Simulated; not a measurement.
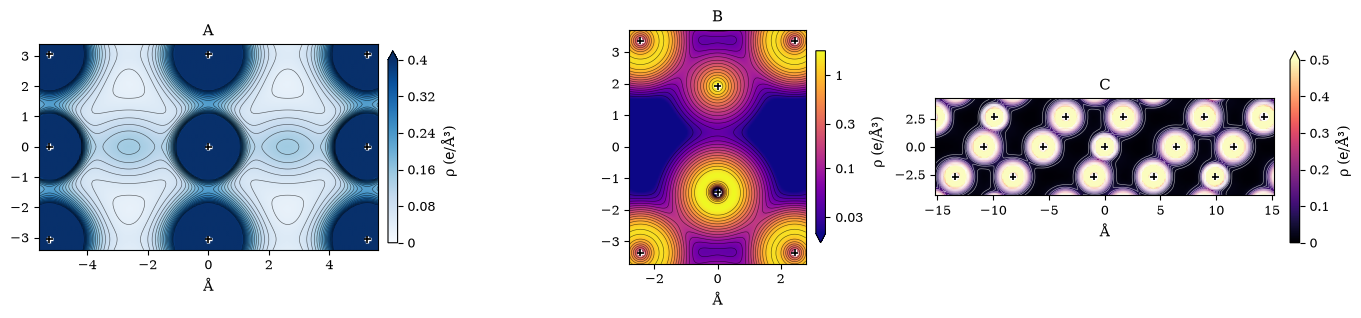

The valence electron density of 3 systems, each on a plane through atoms (crosses mark nuclei in the plane).

All numbers below come from an electronic-structure code, DFT, r2SCAN+rVV10, plane waves, PAW.

System 1: CsCaBr$_{3}$, the (110) plane of the conventional cell. Space group R3m; a cell that goes back to a database of computed crystals (as listed there, or changed since), not necessarily the ambient phase; started from the BiSbTe3-160 prototype, which need not be the ambient phase.

System 2: YSb, the (010) plane of the conventional cell. Space group P6₃/mmc; started from the h-MgO (five-fold) prototype, which need not be the ambient phase.

```xyz
4
Lattice="5.2502 0.0000 0.0000 -2.6251 4.5468 0.0000 0.0000 0.0000 6.1163" Properties=species:S:1:pos:R:3 pbc="T T T"
Y     0.0000    3.0312    1.5291
Y     2.6251    1.5156    4.5872
Sb    2.6251    1.5156    1.5291
Sb    0.0000    3.0312    4.5872
```

System 3: BaHCl, the (100) plane of the conventional cell. Space group P4/nmm; a cell that goes back to a database of computed crystals (as listed there, or changed since), not necessarily the ambient phase; started from the CrClO-59 prototype, which need not be the ambient phase.

```cif
data_structure
_symmetry_space_group_name_H-M 'P 1'
_symmetry_Int_Tables_number 1
_cell_length_a 4.8809
_cell_length_b 4.8863
_cell_length_c 6.7174
_cell_angle_alpha 90.000
_cell_angle_beta 90.000
_cell_angle_gamma 90.000
_cell_volume 160.21
loop_
_atom_site_label
_atom_site_type_symbol
_atom_site_fract_x
_atom_site_fract_y
_atom_site_fract_z
_atom_site_occupancy
Ba1 Ba 0.00000 0.50000 0.28581 1
Ba2 Ba 0.50000 0.00000 0.71419 1
H1 H 0.00000 0.00000 0.50024 1
H2 H 0.50000 0.50000 0.49976 1
Cl1 Cl 0.50000 0.50000 0.99956 1
Cl2 Cl 0.00000 0.00000 0.00044 1
```

> Match each panel to its system.

Panel A is system 2, YSb: the plane holds Y and Sb. Y–Sb (3.06 Å): ρ is about 0.24 e/Å³ halfway. Panel B is system 3, BaHCl: the plane holds Ba, H and Cl. Ba–H (2.84 Å): ρ is about 0.17 e/Å³ halfway. Panel C is system 1, CsCaBr$_{3}$: the plane holds Ca, Cs and Br. Ca–Br (2.85 Å): ρ at the midpoint is about 0.23 e/Å³, with its minimum of 0.19 e/Å³ about 1.2 Å from Ca.

Cost: 3 timed runs behind this (r2SCAN+rVV10 relaxation; inputs of 4 to 6 atoms) took 52 s to 2.1 min of wall time each, on 2 threads of Arm Neoverse V1 or Arm Neoverse V2. Launch command: `dft run input.yaml --threads 2 --pin off --max-ram 2211MiB --backend cpu --events-out ev --progress --plain --runs-dir out`. The hosts were shared, so the times are rough. The program was a development build.
